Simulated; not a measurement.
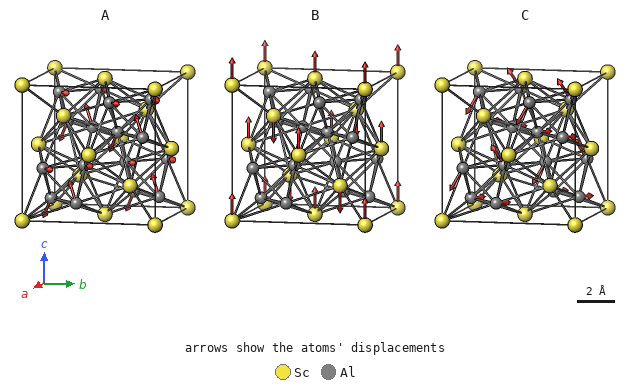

Modes of crystalline ScAl2 (a generated structure), space group Fd-3m (No. 227), at the zone centre (one member of each degenerate set). Displacements are drawn as red arrows; their common scale and sign are arbitrary. The picture is a ball-and-stick view of the conventional cell (4 times the calculation's cell), seen slightly off an axis. Lengths and directions refer to the drawn axes.

Theory: DFT PBE, scalar-relativistic, plane waves, PAW.

The frequencies depend somewhat on the k-mesh and the smearing.

### Give the symmetry species and the selection rules of each.

A is T₁u, infrared-active by symmetry (342 cm⁻¹). B is T₂g, Raman-active by symmetry (190 cm⁻¹). C is T₂u, silent by symmetry (neither infrared- nor Raman-active) (158 cm⁻¹). The crystal has a centre of inversion, so no mode is both. In a metal the free carriers screen the infrared response.

The PBE phonon run behind this took 3.7 min on one thread of Intel Xeon 6975P-C (Granite Rapids), with a peak memory of 1.5 GiB. The host was shared, and the program was a development build.
